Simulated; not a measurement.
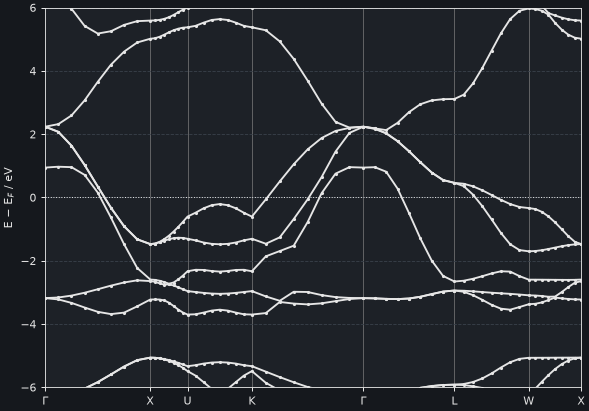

Band structure of PtS, space group F-43m (No. 216), 2 atoms in the cell. DFT, PBE, PAW with the program's default frozen-core files, scalar-relativistic, no spin polarisation, 12×12×12 k mesh, 420 eV cutoff, Fermi-Dirac smearing of 0.03 eV. Energies are counted from the Fermi level. The path runs straight from each named point to the next.

A metal: 3 bands cross the Fermi level along this path. Bands cross the Fermi level on Γ–X, K–Γ, Γ–L and L–W, and not on X–U, U–K and W–X. At X the nearest levels lie 1.48 eV below and 5.01 eV above the Fermi level.

Spin-orbit coupling is left out, which matters for Pt.

Timing: the run behind this (2 atoms in its input) took 23 s (wall time) on one thread (processor not recorded). The program was a development build.
